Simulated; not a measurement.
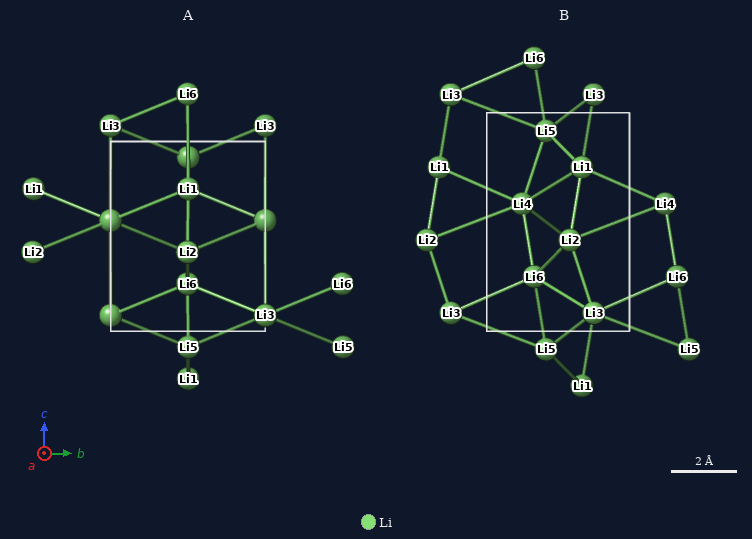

Two geometries of crystalline Li (built on the random type) (coarse preliminary run), drawn at one scale. One is the start of a relaxation, the other its converged end. The picture is a ball-and-stick view of the cell of the calculation, seen along the a axis.

These are results of DFT PBE, scalar-relativistic, plane waves, PAW, not measurements. (plane-wave cutoff 420 eV; k-point mesh 6 × 6 × 4; occupations gaussian; smearing width 0.1 eV; no spin polarisation; cell and atoms relaxed; force threshold 0.04 eV/Å; at most 70 steps)

> Which geometry has the lower energy?

Structure A is the relaxed one. Case: random cell with space group P6_5 (No. 170). The energy falls by 364 meV per atom in 11 accepted moves (13 points after the start). The largest force component goes from 0.38 to 0.018 eV/Å. Pressure: 2.33 GPa at the start and −0.05 GPa at the end. The line search rejected the trial step at point 11 of the run, counted from 0. At 1 point the geometry stayed and the basis and grid were re-selected for the new cell (energy shift of less than 0.05 meV per atom at most each time). The largest moves relative to the cell, 1.21 Å, are those of Li1, Li2, Li3, Li4, Li5 and Li6. Li3 goes along [1 3 0]. The volume changes by +1.9 %, with a = b 5.081 → 5.502 Å (+8.3 %), c 6.727 → 5.844 Å (−13.1 %). Near-neighbour distances that change, for instance: Li1–Li6 4.041 → 2.922 Å, Li1–Li2 2.359 → 3.373 Å, Li1–Li4 3.169 → 2.932 Å, Li1–Li4 (another image) 2.809 → 2.905 Å. New near contacts form: Li1–Li6 (4.04 → 2.92 Å), Li2–Li5 (4.04 → 2.92 Å), Li3–Li4 (4.04 → 2.92 Å). Near contacts open: Li1–Li2 (2.36 → 3.37 Å), Li1–Li3 (2.36 → 3.37 Å), Li2–Li3 (2.36 → 3.37 Å), Li4–Li5 (2.36 → 3.37 Å). Among the angles between lasting bonds that change: Li4–Li2–Li6 113.1° → 70.5°, Li4–Li2–Li4 116.3° → 141.0°. The space group (tolerance 0.01 Å) goes from P6_5 (No. 170) to P6_522 (No. 179).

The PBE cell relaxation behind this (6 atoms in its input) took 65 s on one thread (processor not recorded). The program was a development build.
